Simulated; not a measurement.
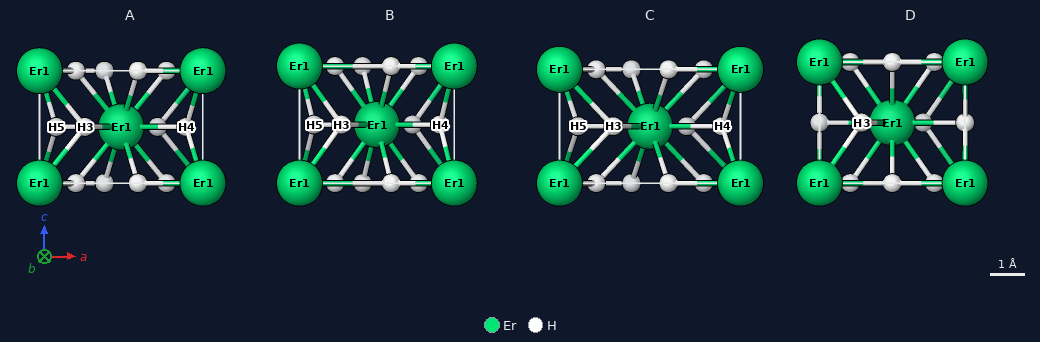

4 geometries from one relaxation of a crystal of ErH4 (a generated structure, set up in I4/m) (coarse preliminary run), in shuffled order. The picture is a ball-and-stick view of the conventional cell (2 times the calculation's cell), seen along the b axis. Lengths and directions refer to the drawn axes.

These are results of DFT PBE, scalar-relativistic, plane waves, PAW; 4f electrons in the core of a trivalent norm-conserving potential, not measurements. (plane-wave cutoff 770 eV; k-point mesh 6 × 6 × 6; occupations gaussian; smearing width 0.1 eV; no spin polarisation; cell and atoms relaxed; force threshold 0.04 eV/Å; at most 70 steps)

Order the frames from highest to lowest energy.

C, A, B, D. They are steps 0, 2, 3, 8, at +1.187 eV per cell of the calculation, +0.321 eV per cell of the calculation, +0.199 eV per cell of the calculation relative to the last. Over 7 accepted moves (8 points after the start) the energy falls by 1.187 eV per cell of the calculation. The largest force component goes from 0.5 to 0.0015 eV/Å. The pressure goes from −13.41 to −0.15 GPa. At 1 point the geometry stayed and the basis and grid were re-selected for the new cell (energy shift of 0.2 meV per cell of the calculation at most each time). The largest moves relative to the cell, 0.45 Å, are those of H atoms. Er stays in place. Cell: a = b 5.477 → 4.403 Å (−19.6 %), c 3.442 → 3.664 Å (+6.5 %). Volume −31.2 %. Some distances before and after: Er–H 3.482 → 2.390 Å, Er–Er 3.442 → 3.664 Å, Er–H 2.433 → 2.229 Å, Er–H 2.445 → 2.392 Å. New near contacts form, among them: Er–H (3.48 → 2.39 Å). Among the angles between lasting bonds that change: Er–H–Er 90.0° → 110.5°, Er–H–Er 120.6° → 102.8°. The space group (tolerance 0.01 Å) goes from I4/m (No. 87) to I4/mmm (No. 139). The run took 29 s on 1 thread of Arm Neoverse V2, on a shared host, peak memory 0.35 GiB.
